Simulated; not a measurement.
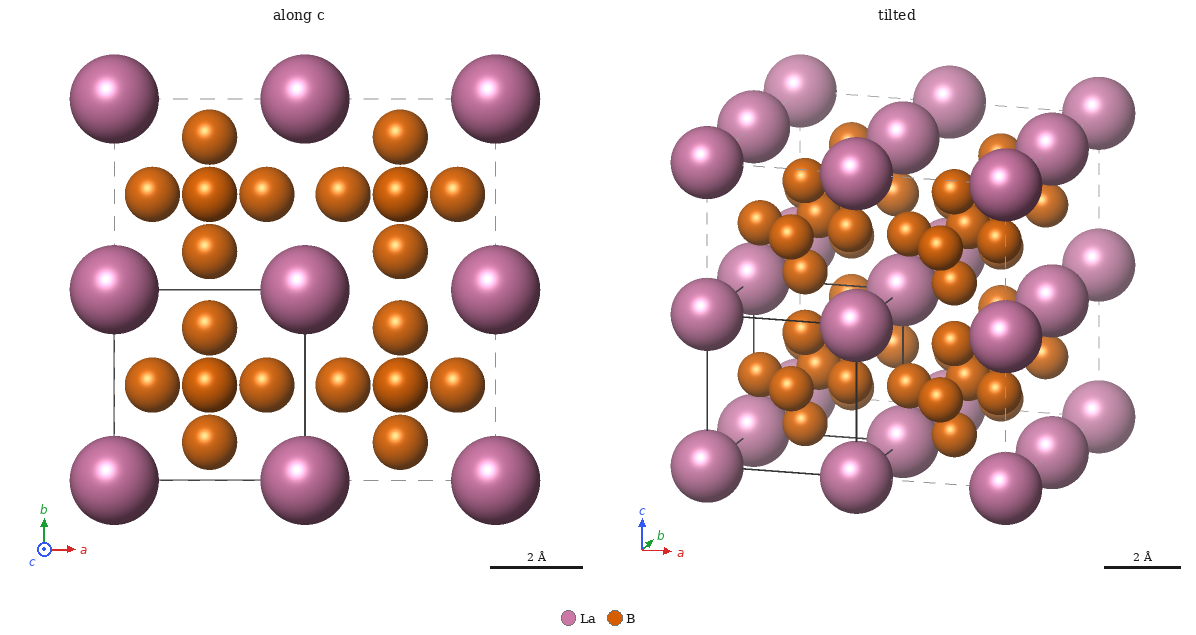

The crystal in a spheres-only representation, seen along the c axis and slightly off an axis. 2×2×2 cells are drawn; the solid outline is the conventional unit cell.

LaB6, space group Pm-3m (No. 221), a = 4.15 Å, b = 4.15 Å, c = 4.15 Å, α = 90.00°, β = 90.00°, γ = 90.00°.

Level of theory and settings: DFT PBEsol, scalar-relativistic, plane waves, PAW, E_cut = 420 eV, an 8×8×8 mesh of k-points, Gaussian smearing of 0.05 eV, no spin polarisation.

### Predict the gap.

No gap: in this calculation bands cross the Fermi level.

### Which way would the volume go on relaxing?

The computed pressure is -3.2 GPa (stretched: it would shrink).

The cell started as a structure type known for this compound. Earlier steps of the study may have refined or changed the cell and positions. It went into a calculation with the program.

The PBEsol single point behind this (7 atoms in its input) took 1.4 s of wall time on 4 threads of Arm Neoverse V1, with a peak memory of 0.4 GiB. The host was shared with other jobs. The program was a development build.
